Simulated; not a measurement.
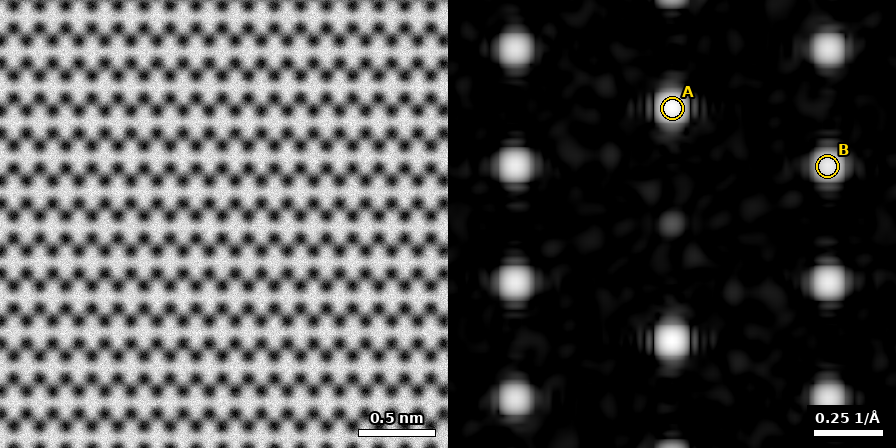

HRTEM-like image of Si (P6_3/mmc, No. 194) along [201]. Simulated in the weak-phase-object approximation with neutral-atom potentials: 300 kV, Cs = 40 µm, defocus −106 Å (negative is underfocus), defocus spread 15 Å, aperture 1.15 1/Å. Shot noise was added. Structure used: coordinates from a relaxation with the program, DFT, revPBE, plane waves (420 eV) with PAW, scalar-relativistic; the starting structure was generated, so it need not be a known form of this composition.

The right panel is the modulus of the image's Fourier transform on a logarithmic scale.

a = 2.710 Å, b = 2.710 Å, c = 4.567 Å, α = 90.00°, β = 90.00°, γ = 120.00°

Q: Index the marked spots and give their plane spacings (the zone axis points at the viewer; indices equivalent by symmetry, or all signs reversed, are as good).

A: (010), d = 2.35 Å; B: (1 0 -2), d = 1.64 Å. A and B enclose 70°, and every spot obeys the zone law hu + kv + lw = 0 for [201].

Timing: the revPBE relaxation behind this (2 atoms in its input) took 4.4 s of wall time on 2 threads of Arm Neoverse V2. Command: `dft run input.yaml --threads 2 --pin off --max-ram 5120MiB --backend cpu --events-out ev --progress --plain --runs-dir out`. The host was shared, so the time is rough. The program was a development build.
